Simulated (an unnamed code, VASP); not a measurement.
## Cross-check of Co12N (Co(0001)) between VASP and the unnamed code

Aim: how closely do two programs agree when they are given the same cell, functional and k mesh? The cell is taken from a series of runs on this material, whose earlier steps may have relaxed or scaled it; both programs get it as it stands.

Method: plane waves, with VASP 6.6.1 beside it; single point at RPBE, in the unnamed code.

## 1. The starting structure

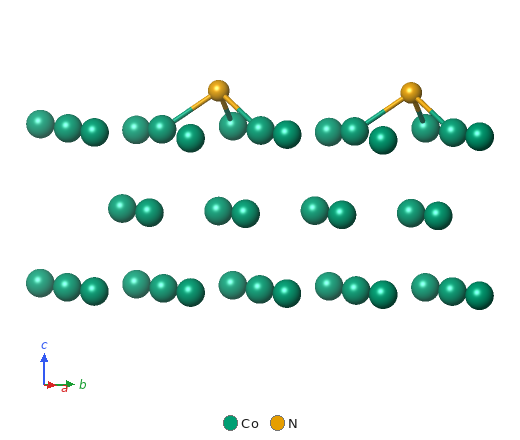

The cell as given, from the side, with the c axis up (cobalt teal, nitrogen orange). 1×2×1 cells are drawn. Bonds to atoms that aren't drawn are left out. Some periodic images of atoms are drawn too.

The cell holds 13 atoms: 12 Co and 1 N. Its edges and angles: a = 5.024 Å, b = 5.024 Å, c = 19.069 Å, α = 90.0°, β = 90.0°, γ = 60.0°. It derives from Co. As first built, before any earlier steps moved the atoms: N over the bridge site of Co(0001). Vacuum lies along c.

## 2. The unnamed code: single point, RPBE

The unnamed code runs on its default PAW (the set named soft_2) files.

With cell and atoms fixed, the geometry can't cause a difference; cores, projectors, grids and the points listed under the comparison can.

Input file input.yaml:

```yaml
crystal:
  lattice:
    - [5.023719364, 0.0, 0.0]
    - [2.511859682, 4.3506685907, 0.0]
    - [0.0, 0.0, 19.0686182875]
  atoms:
    - { symbol: Co, position: [0.0, 0.0, 0.39331638], spin: 2.0 }
    - { symbol: Co, position: [0.5, 0.0, 0.39331638], spin: 2.0 }
    - { symbol: Co, position: [0.0, 0.5, 0.39331638], spin: 2.0 }
    - { symbol: Co, position: [0.5, 0.5, 0.39331638], spin: 2.0 }
    - { symbol: Co, position: [0.8340838772, 0.3327302499, 0.4970049776], spin: 2.0 }
    - { symbol: Co, position: [0.333185863, 0.3327302499, 0.4970049776], spin: 2.0 }
    - { symbol: Co, position: [0.8339837362, 0.8320325176, 0.4969659273], spin: 2.0 }
    - { symbol: Co, position: [0.3339196, 0.83216079, 0.4950697232], spin: 2.0 }
    - { symbol: Co, position: [0.9919909505, 0.0034102662, 0.6043815251], spin: 2.0 }
    - { symbol: Co, position: [0.5045987834, 0.0034102662, 0.6043815251], spin: 2.0 }
    - { symbol: Co, position: [0.00022035, 0.4995592999, 0.5981134447], spin: 2.0 }
    - { symbol: Co, position: [0.5046894235, 0.4906211529, 0.6045130927], spin: 2.0 }
    - { symbol: "N", position: [0.3335610864, 0.8328778274, 0.6547169293] }
hamiltonian:
  xc: rpbe
  pseudopotentials: { kind: paw }
magnetization:
  spin_polarized: true
kpoints:
  mp_grid: { grid: [6, 6, 1] }
scf:
  occupations: { method: methfessel_paxton, width: 0.15 }
  n_extra_bands: 21
efield:
  axis: 3
  dipole_correction: true
  ramp_width: 0.04
output:
  forces: true
  eigenvalues: true
  write_density: true
  write_potential: true
  elf: true
  volumetric_format: npy
```

On the command line:

```
$ dft run input.yaml --threads 4 --pin off --max-ram 9216MiB --backend cpu --events-out ev --progress --plain --runs-dir out
```

Numbers of over 12 decimals in the logs are rounded to 6 here.

What it wrote:

```text
Warning: the band count 126 (scf.n_extra_bands) hosts the net moment |M| = 24.0000 μB (N_el = 209) but caps the reachable moment at 2·n_bands − N_el = 43.0000 μB, below the 140 bands that the automatic rule leaves for it — a moment growing past the seed, or the majority channel's smearing tail, pins there with fewer empty majority states than that count leaves; raise or omit scf.n_extra_bands unless the cap is intended
scf.n_extra_bands = 21 over 105 filled bands (N_el = 209.0): the run solves 126 bands
Engine: dft, x86_64-unknown-linux-gnu
Pseudopotentials: kind: paw
Pseudopotential: Co, paw, valence charge 17, recommended cutoff 420 eV (normal), Co.paw
Pseudopotential: N, paw, valence charge 5, recommended cutoff 420 eV (normal), N.paw
Functional definition: RPBE
  parameter kappa = 0.804
  parameter beta = 0.066725
  exchange = rpbe_x(kappa = kappa, mu = beta*pi^2/3)
  correlation = pbe_c(beta = beta)
Crystal: 13 atoms, lattice volume = 416.774 Å³
Basis set: ecut = 420 eV, 8193 PW (Γ), exchange–correlation on 72×72×256 points (8 copies of the dense FFT grid, shifted against one another)
Bands: 126, of which v1, the nominal top of the filled ones, is band 105 counted from 1 (104 counted from 0)
Symmetry: 2 space group operations
k-points: 13 of 36 (time reversal used)
Non-local potential: Co, projectors of the file, l = 0: 3, l = 1: 2, l = 2: 3, l = 3: 1
Non-local potential: N, projectors of the file, l = 0: 2, l = 1: 2, l = 2: 1
PAW form: soft (Blöchl's): semilocal exchange-correlation on the pseudo side does not see the compensation charge
PAW frozen core: Co, regenerated for the run's functional, and the local potential with it (the file was generated under x = pbe(κ = 0.804, μ = 0.219515), c = pbe(β = 0.066725))
PAW frozen core: N, regenerated for the run's functional, and the local potential with it (the file was generated under x = pbe(κ = 0.804, μ = 0.219515), c = pbe(β = 0.066725))
PAW one-centre angular grid: Co, 590 points (default); XC on 64 Gauss nodes
PAW one-centre angular grid: N, 110 points (default); XC on 64 Gauss nodes
Initial density: superposition of atomic densities (neutral atoms: chi_scale 0, normalization atom)
Starting moments: Σ|m| = 24 μB on 12 of 13 sites
Initial wavefunctions: pseudopotential atomic-orbital guess
Functional: x = rpbe, c = pbe(β = 0.066725)
SCF iter   1: F=—  HF=-61947.503279 eV  |F-HF|=—  |Δ(HF+E_count)|=         —  Δρ=3.99e-2 (↑2.81e-2 ↓3.99e-2)  dr2=1.91e1  dr2_m=1.16e0  M=22.214 μB ∫|m|=22.863 μB  β_m=1.00  ethr=3.10e-3  p=-0.000 e·Å  D=-3.84e-8 V/Å  ΔV_dip=0.00 eV  dr2_dipole=6.29e-1  V_vac-E_F(+/−)=7.17/7.17 eV  ⟨swp⟩=7.8  Hψ=16169  notcnv=0
Mixer restart at iter 1: flushing history
efield: sawtooth ramp at fractional position 0.0040 (placed from the atoms, in the widest stretch of the axis that holds none; the zero of the levels goes with the place), width 0.0400; the density the first Hamiltonian is built on has a dipole p = -0.000 e·Å; the dipole correction subtracts the counter field D = -3.84e-8 V/Å, which shifts the + side's vacuum level by +0.00 eV against the − side's; the planar-averaged density in the ramp window peaks in size at 1.8e-6 e/Å³
preconditioner: auto → LDOS  [metal: Δε(μ)=0.038 eV  Ē_g=4.994 eV  σ=0.150 eV  W_gap=0.14  n_scr=80 (ndim 8)  ℏωp=19.3 eV  f_vac=0.592  D(μ)=14.72/eV (n_scr^D=110)]
spin=Collinear: LDOS preconditioning applied to the charge; magnetization (m = ρ↑ − ρ↓) channel mixes plain (no charge-response kernel on spin).
SCF iter   2: F=—  HF=-61946.603362 eV  |F-HF|=—  |Δ(HF+E_count)|=   9.00e-1  Δρ=1.84e-2 (↑1.84e-2 ↓1.37e-2)  dr2=4.85e0  dr2_m=1.87e-1  M=21.557 μB ∫|m|=23.083 μB  β_m=0.36  ethr=3.10e-3  p=-0.003 e·Å  D=-1.33e-3 V/Å  ΔV_dip=0.03 eV  dr2_dipole=2.15e-1  V_vac-E_F(+/−)=6.33/6.30 eV  ⟨swp⟩=2.8  Hψ=5992  notcnv=0  defer=92
density mixer auto → msr1: a metal under ldos (density of states about μ 2.72 of a free-electron gas's, 80 screened modes)
SCF iter   3: F=—  HF=-61950.477760 eV  |F-HF|=—  |Δ(HF+E_count)|=    3.87e0  Δρ=1.65e-2 (↑1.65e-2 ↓1.10e-2)  dr2=1.64e0  dr2_m=4.75e-1  M=20.487 μB ∫|m|=22.413 μB  β_m=0.46  ethr=2.32e-3  p=-0.008 e·Å  D=-3.66e-3 V/Å  ΔV_dip=0.07 eV  dr2_dipole=1.21e-1  V_vac-E_F(+/−)=5.72/5.65 eV  ⟨swp⟩=2.1  Hψ=5161  notcnv=0  defer=92
SCF iter   4: F=—  HF=-61952.421549 eV  |F-HF|=—  |Δ(HF+E_count)|=    1.94e0  Δρ=1.44e-2 (↑1.15e-2 ↓1.44e-2)  dr2=4.11e-1  dr2_m=5.89e-1  M=19.410 μB ∫|m|=21.556 μB  β_m=0.73  ethr=7.84e-4  p=-0.023 e·Å  D=-1.02e-2 V/Å  ΔV_dip=0.19 eV  dr2_dipole=5.08e-2  V_vac-E_F(+/−)=5.37/5.18 eV  ⟨swp⟩=2.2  Hψ=4784  notcnv=0  defer=101
[...]
this state was not tested for a lower state beside it, because cold or Methfessel-Paxton smearing, or corrected tetrahedra, fill the levels in a way that the test cannot read (fill_not_monotonic; see scf.lower_state_search)
SCF converged after 23 iterations
Magnetization: 18.2138 μB (113.6069 up, 95.3931 down)
Absolute magnetization: 20.3622 μB (∫|ρ↑−ρ↓|, with the PAW one-centre terms)
Spin contamination: 0.4450 ħ² per cell (⟨S²⟩ above its minimum at these occupations)
Per-site moments (μB) at R_I (Å): [(1.797115, 0.999861), (1.797115, 0.999861), (1.808837, 1.009836), (1.796936, 0.997971), (1.742360, 0.994774), (1.742360, 0.994774), (1.741994, 0.994489), (1.876343, 0.997971), (0.910799, 0.729745), (0.910799, 0.729745), (1.839324, 0.994489), (0.915307, 0.730220), (-0.071667, 0.729745)]
Free energy (F): -61953.063280 eV
Harris-Foulkes:  -61953.063279 eV  (|F-HF|=7.80e-7)
Internal energy: -61953.074465 eV  (E = F + TS)
E sigma→0 (E₀):  -61953.066076 eV
Entropy (-TS):   0.011185 eV (0.860 meV/atom)
Fermi energy:    2.744851 eV
Dipole field:    D = -0.023438 V/Å  (p = -0.053983 e·Å, saw-weighted, corrected)
Work function:   Φ+ = 5.2853 eV   Φ− = 4.8384 eV
Levels:          The Fermi level and band energies are counted from a zero that moves with the ramp; work functions are not
--- Per-component energies (eV) ---
  E_band       = -6214.843438
  E_kinetic    = 5556.684622
  E_local      = -308660.231155  (includes V_loc(G=0)·N_el)
  E_nonlocal   = 5501.271869
  E_hartree    = 149902.289096
  E_xc         = -1959.913856
  E_vxc        = -2522.437717  (∫ρ·V_xc dr)
  E_paw        = -18377.740844  (= ΣΔE_a)
  E_vpaw       = -5892.590200  (= ΣTr[D̂ρ^β])
  E_aug_tail   = 0.001142  (compensation charges beyond the density's cutoff)
  E_efield     = 0.000633  (sawtooth field / dipole correction)
  E_vefield    = -2.118964  (∫n·V_field dr)
  E_ewald      = 106085.138156
  E_core_change = -0.574127  (= ΣΔE_core)
  E_smearing   = 0.011185  (= −TS)
  E_closure    = 0.000000  (closes the sum)
  Σ components = -61953.063280   (vs F -61953.063280, Δ=0.00e0)
--- Forces (eV/Å), atoms counted from 1 ---
  atom   1  Co    -0.03249964     0.01383248    -0.05451968
  atom   2  Co     0.03249964     0.01383248    -0.05451968
  atom   3  Co     0.00000000    -0.00431250     0.02619854
  atom   4  Co     0.00000000    -0.04777062    -0.05444243
  atom   5  Co     0.00726769     0.01090899     0.00132309
  atom   6  Co    -0.00726769     0.01090899     0.00132309
  atom   7  Co     0.00000000    -0.01054629     0.00297498
  atom   8  Co     0.00000000     0.01314042     0.02783827
  atom   9  Co     0.06420700    -0.03445946     0.04986698
  atom  10  Co    -0.06420700    -0.03445946     0.04986698
  atom  11  Co     0.00000000    -0.00763788     0.03480789
  atom  12  Co     0.00000000     0.08471172     0.04118601
  atom  13  N      0.00000000    -0.00814778    -0.07198269
  max |Σ_I F_I| component: 7.87e-5 eV/Å
--- Band table (eV; the first three rows and the last of 26) ---
  k-point 0 ↑: bands = [... 101 lower, 1.8885, 1.9104, 1.9110, 1.9416, 2.1408, 2.1410, 2.1562, 2.2192, ... 17 higher]
  k-point 1 ↑: bands = [... 101 lower, 1.7813, 1.7867, 1.8071, 1.8350, 1.8590, 1.9105, 2.0264, 2.0320, ... 17 higher]
  k-point 2 ↑: bands = [... 101 lower, 1.5609, 1.5992, 1.6097, 1.6328, 1.6937, 1.7753, 1.8268, 1.8822, ... 17 higher]
  k-point 12 ↓: bands = [... 101 lower, 3.2561, 3.3213, 3.3527, 3.4220, 3.4600, 3.5293, 3.5977, 3.6751, ... 17 higher]
```

It took 54 s on 4 threads of Intel Xeon 6975P-C (Granite Rapids), shared host; peak memory 2 GiB.

In the SCF lines HF is the Harris–Foulkes energy and dr2 the Hartree energy of the density residual, in eV; the loop may stop once dr2 is under the threshold and the program's other checks hold. Hψ counts applications of the Hamiltonian.

(Part 1 of 2 ends here.)

[Lines on the potential files, build, host, timing and source positions are cut from VASP's logs without a mark.]

[Logs are printed without paths, hosts, clocks, repeated set-up lines and the standing remarks that a program may print on its own settings, such as how far it seeks lower states.]

[Hosts, paths, dates, database ids (printed as entryN), source tags and the programs' standing remarks are cut or masked in the printed files.]
